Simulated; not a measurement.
**Run report: Zr, band-structure calculation**

- system: Zr (Fd-3m, 2 atoms in the cell)
- method: DFT, PBEsol, PAW with the program's default frozen-core files, scalar-relativistic, no spin polarisation

Its volume is 0.43 times that of the source entry. It belongs to a series of runs on one base structure; here: volume scaled by 0.43, PAW files.

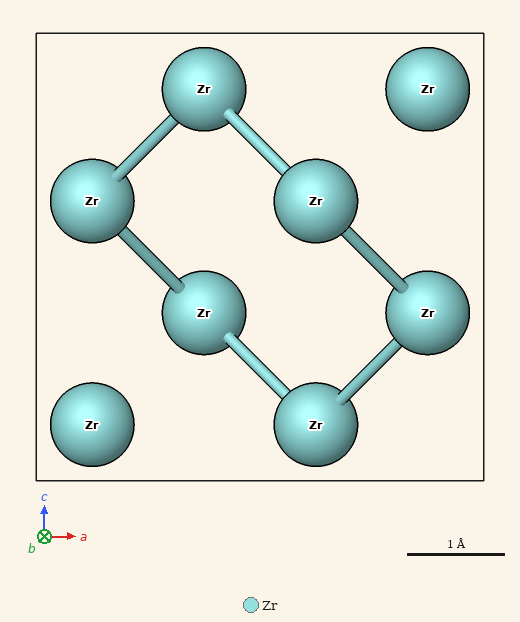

**Figure 1.** The structure as given in the input (ball-and-stick view of the cell 4 times as large as that of the calculation, set on its symmetry axes, along the b axis). An atom can appear more than once, as a periodic image.

The input
```yaml
crystal:
  lattice:
    - [0.0, 2.3167781234, 2.3167781234]
    - [2.3167781234, 0.0, 2.3167781234]
    - [2.3167781234, 2.3167781234, 0.0]
  atoms:
    - { symbol: Zr, position: [-0.125, -0.125, -0.125] }
    - { symbol: Zr, position: [0.125, 0.125, 0.125] }
kpoints:
  mp_grid: { grid: [12, 12, 12] }
  band_path:
    path:
      - [0.0, 0.0, 0.0]
      - [0.5, 0.0, 0.5]
      - [0.625, 0.25, 0.625]
      - [0.375, 0.375, 0.75]
      - [0.0, 0.0, 0.0]
      - [0.5, 0.5, 0.5]
      - [0.5, 0.25, 0.75]
      - [0.5, 0.0, 0.5]
    npoints: 8
scf:
  occupations: { method: fermi_dirac, width: 0.1 }
hamiltonian:
  xc: pbesol
  pseudopotentials: { kind: paw }
output:
  forces: true
  stress: true
  eigenvalues: true
  populations: true
  dos: { projected: true, de: 0.2, e_range: [-14, 8] }
  write_density: true
  write_potential: true
  elf: true
  volumetric_format: npy
```

Launched with:
```bash
dft run input.yaml --threads 1 --pin off --max-ram 2048MiB --backend cpu --events-out ev --progress --plain --runs-dir out
```

What the program printed
```
Engine: dft, aarch64-unknown-linux-gnu
Pseudopotentials: kind: paw
Pseudopotential: Zr, paw, valence charge 12, recommended cutoff 420 eV (normal), Zr.paw
Functional definition: PBEsol
  exchange = pbesol_x
  correlation = pbesol_c
Crystal: 2 atoms, lattice volume = 24.870 Å³
Basis set: ecut = 420 eV, 531 PW (Γ), exchange–correlation on 48×48×48 points (8 copies of the dense FFT grid, shifted against one another)
Bands: 16, of which v1, the nominal top of the filled ones, is band 12 counted from 1 (11 counted from 0)
Symmetry: 48 space group operations
Space group: Fd-3m (ITA 227), of the structure as read, at distance tolerance 2.9e-5 Å
k-points: 72 of 1728
Non-local potential: Zr, projectors of the file, l = 0: 3, l = 1: 2, l = 2: 2, l = 3: 2
PAW form: soft (Blöchl's): semilocal exchange-correlation on the pseudo side does not see the compensation charge
PAW frozen core: Zr, regenerated for the run's functional, and the local potential with it (the file was generated under x = pbe(κ = 0.804, μ = 0.2195149727645171), c = pbe(β = 0.06672455060314922))
PAW one-centre angular grid: Zr, 590 points (default); XC on 64 Gauss nodes
Initial density: superposition of atomic densities (neutral atoms: chi_scale 0, normalization atom), corrected by the library's trained network
Initial wavefunctions: pseudopotential atomic-orbital guess
Functional: x = pbesol(κ = 0.804, μ = 0.12345679012345678), c = pbesol(β = 0.046)
SCF iter   1: F=—  HF=-8247.107679 eV  |F-HF|=—  |Δ(HF+E_count)|=         —  Δρ=2.52e-1  dr2=1.25e1  ethr=1.77e-3  ⟨swp⟩=5.1  Hψ=5722  notcnv=0
preconditioner: auto → Kerker (q_TF=auto, 2.712 Å⁻¹)  [metal: Δε(μ)=0.014 eV  Ē_g=15.529 eV  σ=0.100 eV  W_gap=0.03  n_scr=14 (ndim 8)  ℏωp=27.3 eV  f_vac=0.000  D(μ)=1.78/eV (n_scr^D=14)]
SCF iter   2: F=—  HF=-8243.355768 eV  |F-HF|=—  |Δ(HF+E_count)|=    3.75e0  Δρ=1.35e-1  dr2=3.83e0  ethr=1.77e-3  ⟨swp⟩=3.0  Hψ=3088  notcnv=0
SCF iter   3: F=—  HF=-8241.865439 eV  |F-HF|=—  |Δ(HF+E_count)|=    1.49e0  Δρ=1.69e-2  dr2=5.23e-2  ethr=1.77e-3  ⟨swp⟩=3.1  Hψ=2718  notcnv=0
SCF iter   4: F=—  HF=-8241.862459 eV  |F-HF|=—  |Δ(HF+E_count)|=   2.98e-3  Δρ=2.51e-3  dr2=1.02e-3  ethr=2.18e-4  ⟨swp⟩=1.2  Hψ=1706  notcnv=0
SCF iter   5: F=—  HF=-8241.862450 eV  |F-HF|=—  |Δ(HF+E_count)|=   9.33e-6  Δρ=4.96e-4  dr2=4.43e-5  ethr=4.26e-6  ⟨swp⟩=2.2  Hψ=1988  notcnv=0
SCF iter   6: F=—  HF=-8241.862427 eV  |F-HF|=—  |Δ(HF+E_count)|=   2.30e-5  Δρ=6.42e-5  dr2=5.54e-7  ethr=1.85e-7  ⟨swp⟩=2.8  Hψ=2138  notcnv=0
SCF iter   7: F=-8241.862427 eV  HF=-8241.862427 eV  |F-HF|=4.85e-9  |Δ(HF+E_count)|=   7.65e-8  Δρ=9.74e-6  dr2=1.11e-8  ethr=4.17e-10  ⟨swp⟩=10.4  Hψ=8806  notcnv=0
SCF 1 converged in 7 iterations: F = -8241.862427 eV  dr2 = 1.11e-8
  greatest PAW one-centre occupation: 0.998 electrons in one spin orbital (limit 2), on the Zr atom at site 1 (counted from 0), in its partial waves of l = 0
NSCF: frozen V_eff on 57 k-points
SCF converged after 7 iterations
Free energy (F): -8241.862427 eV
Harris-Foulkes:  -8241.862427 eV  (|F-HF|=4.85e-9)
Internal energy: -8241.796181 eV  (E = F + TS)
E sigma→0 (E₀):  -8241.829304 eV
Entropy (-TS):   -0.066246 eV (-33.123 meV/atom)
Fermi energy:    27.229783 eV
--- Per-component energies (eV) ---
  E_band       = 93.498991
  E_kinetic    = 746.568192
  E_local      = -957.158570  (includes V_loc(G=0)·N_el)
  E_nonlocal   = 174.699053
  E_hartree    = 354.990525
  E_xc         = -341.946891
  E_vxc        = -408.999955  (∫ρ·V_xc dr)
  E_paw        = -5808.650047  (= ΣΔE_a)
  E_vpaw       = -171.590730  (= ΣTr[D̂ρ^β])
  E_aug_tail   = 0.000056  (compensation charges beyond the density's cutoff)
  E_ewald      = -2410.629941
  E_core_change = 0.331441  (= ΣΔE_core)
  E_smearing   = -0.066246  (= −TS)
  E_closure    = 0.000000  (closes the sum)
  Σ components = -8241.862427   (vs F -8241.862427, Δ=0.00e0)
--- Forces (eV/Å), atoms counted from 1 ---
  atom   1  Zr     0.00000000     0.00000000     0.00000000
  atom   2  Zr    -0.00000000     0.00000000     0.00000000
  max |Σ_I F_I| component: 4.16e-17 eV/Å
--- Stress (GPa, compression-positive) ---
      248.649567       0.000000      -0.000000
        0.000000     248.649567      -0.000000
        0.000000       0.000000     248.649567
  P = ⅓ Tr σ = 248.6496 GPa (2486.496 kbar)
--- Band table (eV; the first three rows and the last of 72) ---
  k-point 0: bands = ["-25.4147", "-18.1259", "-3.4567", "-3.4567", "-3.4567", "1.8674", "1.8674", "1.8674", "21.2457", "22.4005", "22.4005", "27.1100", "27.1100", "27.1100", "34.0908", "34.0908"]
  k-point 1: bands = ["-25.3465", "-18.2709", "-3.5238", "-3.5238", "-3.4257", "1.9666", "1.9727", "1.9727", "21.4922", "22.2648", "22.2648", "27.0202", "27.4634", "27.4634", "33.1321", "33.7648"]
  k-point 2: bands = ["-25.1483", "-18.6727", "-3.6957", "-3.6957", "-3.3650", "2.2481", "2.2481", "2.2718", "22.0391", "22.0391", "22.0999", "26.9494", "28.1712", "28.1712", "31.0261", "33.0407"]
  k-point 71: bands = ["-22.4192", "-22.4192", "-5.2693", "-5.2693", "0.3767", "0.3767", "4.7092", "4.7092", "20.2060", "20.2060", "25.6916", "25.6916", "29.9658", "29.9658", "32.3930", "32.3930"]
--- Löwdin populations: 2 sites ---
  site symbol       q [e]
     0     Zr     11.9388
     1     Zr     11.9388
  spilling = 0.005102 (of n_electrons = 24.000000)
```

File dos.tsv
```
# E-E_F[eV]	g_bin_mean(E)[states/eV]	N(E)
# format = dft-dos/2
# fermi_ev = 27.229783
# fermi_mp_grid = 12 12 12
# fermi_mp_shift = 0 0 0
# tetrahedron_fermi_ev = 27.234628
# g_bin_mean(E): the states in a bin one row spacing wide, centred on E, divided by that spacing. States that the method places at a single energy (under output.dos.method: tetrahedron, those of a tetrahedron whose four corners have one energy) are counted whole in the row whose bin holds that energy (on the edge of two bins, in the lower row). The sum of g_bin_mean over a run of rows, times the row spacing, is the number of states from half a spacing under the first of them to half a spacing over the last (a plain sum, not the trapezoid rule).
-14.000000	0.000000e0	1.600000e1
-13.800000	0.000000e0	1.600000e1
-13.600000	0.000000e0	1.600000e1
-13.400000	0.000000e0	1.600000e1
-13.200000	0.000000e0	1.600000e1
-13.000000	0.000000e0	1.600000e1
-12.800000	0.000000e0	1.600000e1
-12.600000	0.000000e0	1.600000e1
-12.400000	0.000000e0	1.600000e1
-12.200000	0.000000e0	1.600000e1
-12.000000	0.000000e0	1.600000e1
-11.800000	0.000000e0	1.600000e1
-11.600000	0.000000e0	1.600000e1
-11.400000	0.000000e0	1.600000e1
-11.200000	0.000000e0	1.600000e1
-11.000000	0.000000e0	1.600000e1
-10.800000	0.000000e0	1.600000e1
-10.600000	0.000000e0	1.600000e1
-10.400000	0.000000e0	1.600000e1
-10.200000	0.000000e0	1.600000e1
-10.000000	0.000000e0	1.600000e1
-9.800000	0.000000e0	1.600000e1
-9.600000	0.000000e0	1.600000e1
-9.400000	0.000000e0	1.600000e1
-9.200000	0.000000e0	1.600000e1
-9.000000	0.000000e0	1.600000e1
-8.800000	0.000000e0	1.600000e1
-8.600000	0.000000e0	1.600000e1
-8.400000	0.000000e0	1.600000e1
-8.200000	0.000000e0	1.600000e1
-8.000000	0.000000e0	1.600000e1
-7.800000	0.000000e0	1.600000e1
-7.600000	0.000000e0	1.600000e1
-7.400000	5.049819e-1	1.602185e1
-7.200000	1.942058e0	1.625757e1
-7.000000	1.634001e0	1.667103e1
-6.800000	1.204226e0	1.694629e1
-6.600000	1.059468e0	1.715918e1
-6.400000	1.143821e0	1.738168e1
-6.200000	1.363679e0	1.762638e1
-6.000000	1.579358e0	1.792632e1
-5.800000	1.500977e0	1.823565e1
-5.600000	1.495690e0	1.854083e1
-5.400000	1.223989e0	1.881464e1
-5.200000	1.207384e0	1.904982e1
-5.000000	1.209675e0	1.928953e1
-4.800000	1.436780e0	1.955451e1
-4.600000	1.390671e0	1.984615e1
-4.400000	1.164627e0	2.009845e1
-4.200000	1.197053e0	2.033126e1
-4.000000	1.220940e0	2.057109e1
-3.800000	1.163253e0	2.081762e1
-3.600000	8.726744e-1	2.102097e1
-3.400000	7.896637e-1	2.118310e1
-3.200000	7.179508e-1	2.133509e1
-3.000000	6.500874e-1	2.147013e1
-2.800000	6.145527e-1	2.159750e1
-2.600000	5.650110e-1	2.171477e1
-2.400000	5.328991e-1	2.182399e1
-2.200000	4.062650e-1	2.192336e1
-2.000000	2.509688e-1	2.198600e1
-1.800000	2.017845e-1	2.202554e1
-1.600000	4.395310e-1	2.208159e1
-1.400000	6.125157e-1	2.219412e1
-1.200000	8.497437e-1	2.233826e1
-1.000000	1.054589e0	2.253007e1
-0.800000	1.161278e0	2.275393e1
-0.600000	1.278193e0	2.299707e1
-0.400000	1.404505e0	2.326552e1
-0.200000	1.615172e0	2.356097e1
0.000000	2.416752e0	2.398424e1
0.200000	1.505035e0	2.436839e1
0.400000	1.575891e0	2.466955e1
0.600000	1.525716e0	2.498476e1
0.800000	1.173739e0	2.526355e1
1.000000	1.037617e0	2.547661e1
1.200000	1.031301e0	2.568128e1
1.400000	1.348955e0	2.590519e1
1.600000	1.332999e0	2.619429e1
1.800000	1.330434e0	2.644460e1
2.000000	1.523628e0	2.674755e1
2.200000	1.361780e0	2.702797e1
2.400000	1.249756e0	2.729853e1
2.600000	1.094912e0	2.752285e1
2.800000	1.043012e0	2.774211e1
3.000000	1.032703e0	2.794381e1
3.200000	1.180980e0	2.815715e1
3.400000	1.016631e0	2.840489e1
3.600000	7.230498e-1	2.856123e1
3.800000	8.500787e-1	2.871330e1
4.000000	1.050622e0	2.890204e1
4.200000	1.373102e0	2.914125e1
4.400000	1.766755e0	2.946179e1
4.600000	1.611527e0	2.980911e1
4.800000	1.413446e0	3.010721e1
5.000000	1.440256e0	3.038345e1
5.200000	1.829196e0	3.071010e1
5.400000	1.467710e0	3.106300e1
5.600000	9.154405e-1	3.129582e1
5.800000	6.868308e-1	3.144838e1
6.000000	5.719297e-1	3.157382e1
6.200000	4.727932e-1	3.167820e1
6.400000	3.693636e-1	3.176238e1
6.600000	2.776227e-1	3.182689e1
6.800000	2.079939e-1	3.187428e1
7.000000	1.772833e-1	3.191202e1
7.200000	1.348210e-1	3.194665e1
7.400000	6.391715e-2	3.196307e1
7.600000	5.184247e-2	3.197453e1
7.800000	4.700387e-2	3.198429e1
8.000000	3.254098e-2	3.199261e1
```

File populations.tsv
```
# site	symbol	l	j	q
# orbitals = lowdin
# n_electrons = 24.000000
# spilling = 0.005102
0	Zr	0_4S	-	1.639975
0	Zr	0_5S	-	0.443915
0	Zr	1_4P	-	5.619013
0	Zr	2_4D	-	4.235869
1	Zr	0_4S	-	1.639975
1	Zr	0_5S	-	0.443915
1	Zr	1_4P	-	5.619013
1	Zr	2_4D	-	4.235869
```

File rho_z.tsv
```
# z_ang	rho[e/angstrom^3]
# format = dft-planar-average/11
# lattice	0.000000000	2.316778123	2.316778123
# lattice	2.316778123	0.000000000	2.316778123
# lattice	2.316778123	2.316778123	0.000000000
# sites	2
# site	40	-0.579194531	-0.579194531	-0.579194531
# site	40	0.579194531	0.579194531	0.579194531
0.000000	1.647296e0
0.136517	1.604800e0
0.273035	1.495135e0
0.409552	1.357234e0
0.546070	1.221884e0
0.682587	1.094905e0
0.819105	9.647389e-1
0.955622	8.225461e-1
1.092140	6.747390e-1
1.228657	5.395279e-1
1.365175	4.350003e-1
1.501692	3.709955e-1
1.638210	3.497263e-1
1.774727	3.709955e-1
1.911244	4.350003e-1
2.047762	5.395279e-1
2.184279	6.747390e-1
2.320797	8.225461e-1
2.457314	9.647389e-1
2.593832	1.094905e0
2.730349	1.221884e0
2.866867	1.357234e0
3.003384	1.495135e0
3.139902	1.604800e0
```

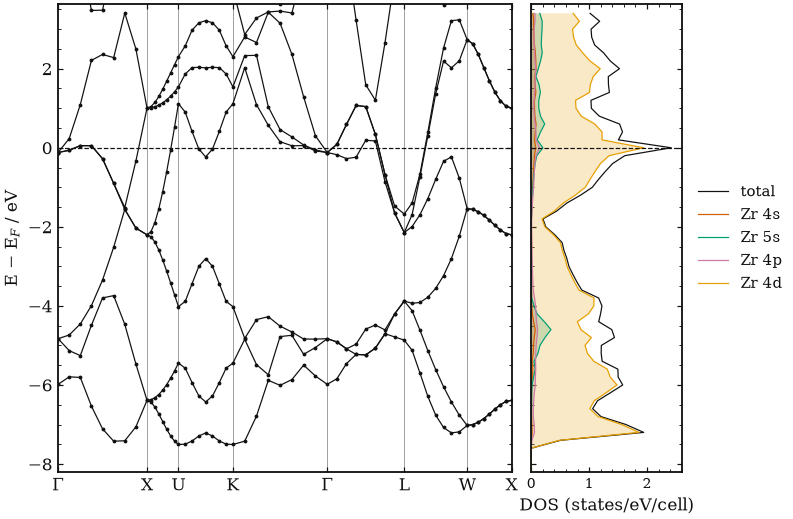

**Figure 2.** Band structure along Γ–X–U–K–Γ–L–W–X and density of states (projected on Löwdin-orthogonalised atomic shells), with energies from the Fermi level. Bands cross the Fermi level: a metal at this level of theory.

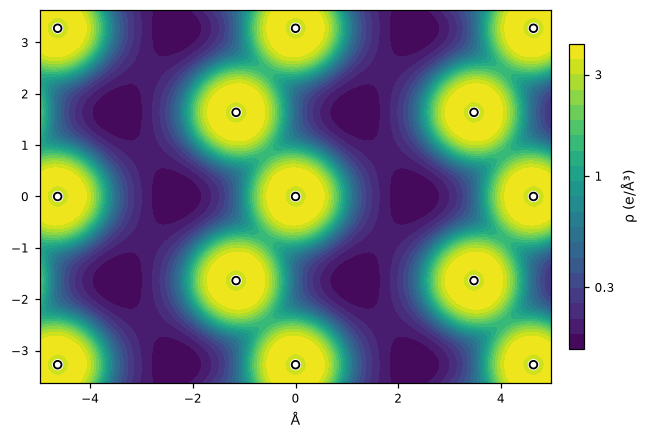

**Figure 3.** Valence electron density on the (110) plane of the conventional cell. Circles mark the nuclei in the plane (Zr). The section cuts through Zr sites. Zr–Zr (2.01 Å): ρ is about 1.4 e/Å³ halfway. Away from the nuclei the density in this plane falls to 0.15 e/Å³ at its lowest. The fields are those of the smooth PAW valence density.

Key numbers

```json
{"quantity": "outcome", "value": "converged"}
{"quantity": "space group (tolerance 0.01 Å)", "value": "Fd-3m (227)"}
{"quantity": "electrons treated", "value": "24"}
{"quantity": "free energy", "value": "−8241.8624 eV"}
{"quantity": "Fermi energy", "value": "27.230 eV"}
{"quantity": "pressure", "value": "248.65 GPa"}
{"quantity": "electronic character", "value": "metal"}
{"quantity": "largest force (length of the vector)", "value": "under 0.001 eV/Å"}
{"quantity": "hardware", "value": "1 thread of Arm Neoverse V1, 112 GiB of memory available, shared host"}
{"quantity": "wall time", "value": "3.8 s"}
{"quantity": "peak memory", "value": "0.31 GiB"}
```

The cell is under a pressure of 249 GPa at this level, so it is not at its volume of zero pressure.
